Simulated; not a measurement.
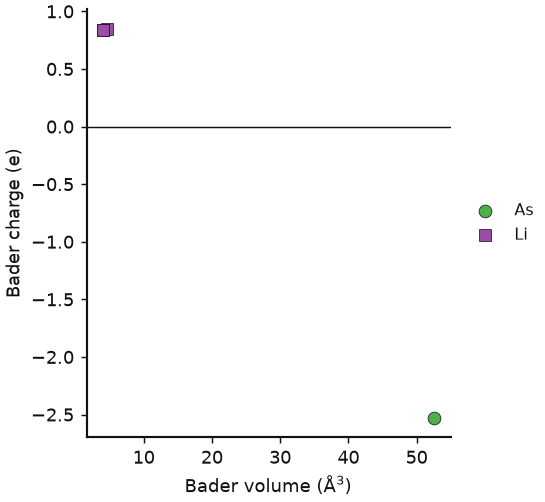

Bader charges of the atoms (positive: electrons lost), against the volumes of their basins.

Structure: Li$_{3}$As, space group Fm-3m (No. 225), 4 atoms in the cell, a structure borrowed from another compound.

Method: DFT with PBE, PAW plane waves, no spin polarisation, 7×7×7 k mesh, 420 eV cutoff.

Which way does charge flow, and how much?

The Bader charges are Li +0.84 e and As −2.53 e. Electrons move from Li to As, 2.5 e a cell.

Which atoms take the most room?

As has the largest basins, 52.5 Å³ on average, and Li the smallest, 4.2 Å³.

The structure was built from a prototype or by substitution, so it need not be a known phase.

The run behind this (4 atoms in its input) needed 19 s on one thread (processor not recorded). The program was a development build.
